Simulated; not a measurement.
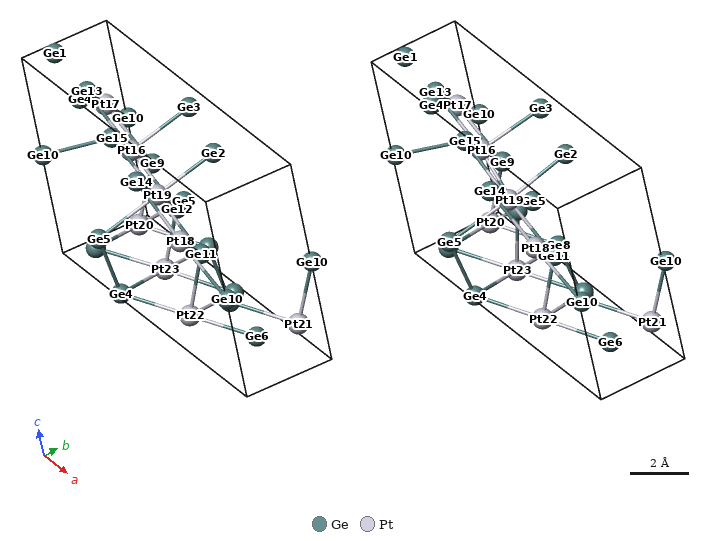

Two geometries of solid Ge15Pt8 (a generated structure, set up in P1) (coarse preliminary run), drawn at one scale. One is the start of a relaxation, the other its converged end. Style: ball-and-stick. Shown: the cell of the calculation (origin shifted), slightly off an axis.

These are results of DFT PBE, scalar-relativistic, plane waves, PAW, not measurements. Set-up: plane-wave cutoff 420 eV; k-point mesh 2 × 2 × 2; occupations gaussian; smearing width 0.1 eV; mesh shifted by (0.5, 0.5, 0.5); no spin polarisation; cell and atoms relaxed; force threshold 0.04 eV/Å; at most 50 steps.

> Which geometry has the lower energy?

The right one is the relaxed one. Case: 1 of 16 Ge atoms taken out at random. The largest move relative to the cell is that of a Ge atom, 0.38 Å along [−2 −2 −1]. Largest moves by element: Ge 0.38 Å, Pt 0.12 Å. The drawn cell changes as follows: a = b 8.360 → 8.511 Å (+1.8 %), c 8.560 → 8.435 Å (−1.5 %), α 118.3° → 118.2°, β 118.3° → 118.1°, γ 91.7° → 93.4°; the volume changes by +1.0 %. Some distances before and after: Ge–Pt 2.626 → 2.512 Å, Ge–Pt 2.583 → 2.485 Å, Ge–Pt 2.590 → 2.500 Å, Ge–Pt 2.464 → 2.554 Å. Bond angles that change, for instance: Pt–Ge–Pt 72.0° → 83.8°, Ge–Pt–Ge 108.8° → 97.4°, Ge–Ge–Pt 108.2° → 97.9°. The space group stays P1 (No. 1). Over 6 accepted moves (9 points after the start) the energy falls by 0.501 eV per cell of the calculation. Largest force component: 0.64 eV/Å at the start, 0.032 eV/Å at the end. Pressure: −0.89 GPa at the start and −0.10 GPa at the end. The line search rejected the trial steps at points 5, 7 of the run, counted from 0. At 1 point the geometry stayed and the basis and grid were re-selected for the new cell (energy shift of 1.2 meV per cell of the calculation at most each time).

Limits of the set-up: the k-point mesh may be coarse for a cell with partly filled bands.

Timing: the PBE cell relaxation behind this (23 atoms in its input) took 2.9 min of wall time on 4 threads of Arm Neoverse V2, with a peak memory of 2 GiB. Command: `dft run input.yaml --threads 4 --pin off --max-ram 9216MiB --backend cpu --events-out ev --progress --plain --runs-dir out`. The host was shared, so the time is rough. The program was a development build.
